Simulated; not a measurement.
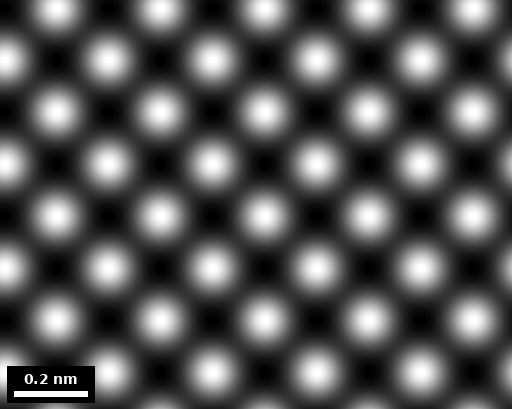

iDPC-like image of Pt (Fd-3m, No. 227). Simulated as the projected potential of neutral atoms (B = 0.5 Å²) blurred by a 0.84 Å probe, the thin-sample limit of integrated differential phase contrast. The display is stretched by a gamma of 0.8; percentages refer to the linear signal. Atomic positions: coordinates from a relaxation with the program, DFT, PBEsol, plane waves (420 eV) with PAW, scalar-relativistic; the starting structure was generated, so it need not be a known form of this composition.

```
Pt
1.0
     5.69303    0.00000    0.00000
     0.00000    5.69303    0.00000
     0.00000    0.00000    5.69303
Pt
8
Direct
  0.75000 0.75000 0.75000
  0.00000 0.50000 0.00000
  0.75000 0.25000 0.25000
  0.00000 0.00000 0.50000
  0.25000 0.75000 0.25000
  0.50000 0.50000 0.50000
  0.25000 0.25000 0.75000
  0.50000 0.00000 0.00000
```

Q: Along which zone axis is the crystal seen: [001], [210], [211] or [110]? (Directions equivalent by symmetry count as one.)

A: [001]. The projected cells are 2.01 × 2.01 Å, 90° for [001]; 1.27 × 1.56 Å, 114° for [210]; 2.01 × 3.29 Å, 90° for [211]; 3.49 × 3.49 Å, 109° for [110], and the image repeats as the [001] one does.

The PBEsol relaxation behind this (2 atoms in its input) took 5.2 s on 2 threads (processor not recorded). The program was a development build.
